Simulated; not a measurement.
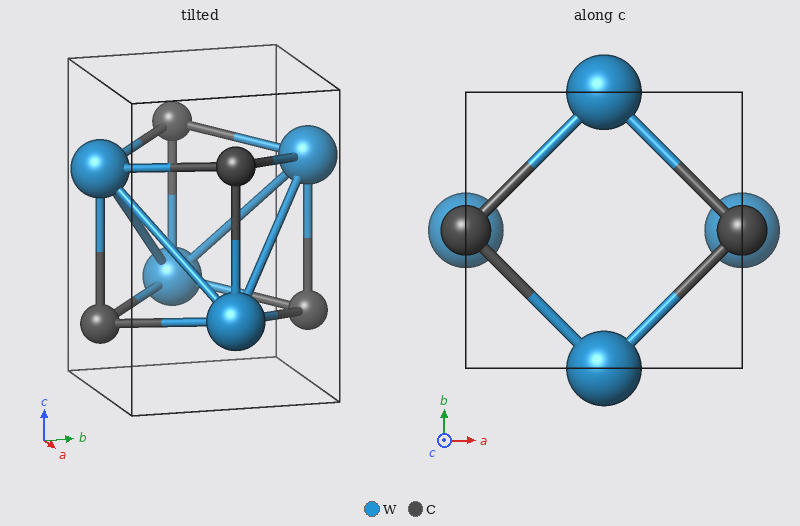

The image is a ball-and-stick drawing of a crystal, viewed slightly off an axis and along the c axis. One conventional unit cell is outlined, and atoms on its boundary appear in each equivalent place. Cell: a = 3.06 Å, b = 3.06 Å, c = 4.50 Å, α = 90.00°, β = 90.00°, γ = 90.00°.

Its origin is a random cell made by a generator, so it need not be a real form of the compound. Earlier steps of the study, as a rule a relaxation of our own, may have changed the cell and positions, so they can lie some per cent off the listed ones. The program was used for an electronic-structure calculation on it.

Question: In words:

Answer: The formula is WC. Space group P4/nmm (No. 129), lattice primitive tetragonal. Atoms per cell: 4 (2 W, 2 C). By contacts within bonding range, the coordination numbers are W 10 and C 6. Some metal-metal contacts may not be counted.

The numbers come from DFT PBE, scalar-relativistic, plane waves, PAW, using a plane-wave cutoff of 420 eV, a 16×16×10 k-point grid, Gaussian smearing of 0.1 eV, no spin polarisation.

Question: What does the calculation say: metal or gapped?

Answer: No gap: in this calculation bands cross the Fermi level.

Question: How charged are the atoms, by the Bader scheme?

Answer: W +1.59 e; C -1.59 e.

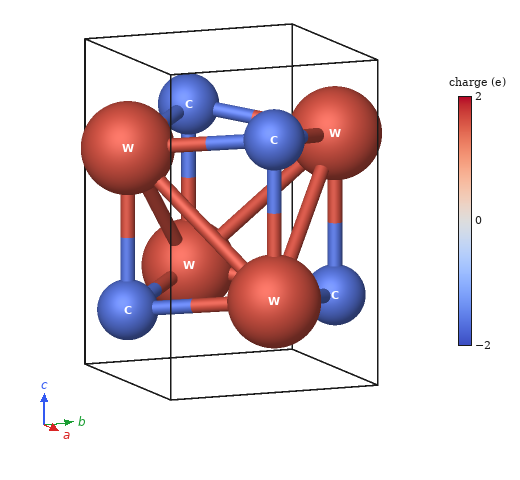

The atoms coloured by those charges. The run's cell of 4 atoms is drawn.

Question: Is the structure in equilibrium?

Answer: Yes. All forces vanish to within 0.01 eV/Å. The pressure is 0.0 GPa, close to zero.

The PBE single point behind this (4 atoms in its input) took 3 min on one thread of AMD EPYC (Zen 3), with a peak memory of 0.61 GiB. Launch command: `dft run input.yaml --threads 1 --pin off --max-ram 2560MiB --backend cpu --events-out ev --progress --plain --runs-dir out`. The host was shared, and the program was a development build.
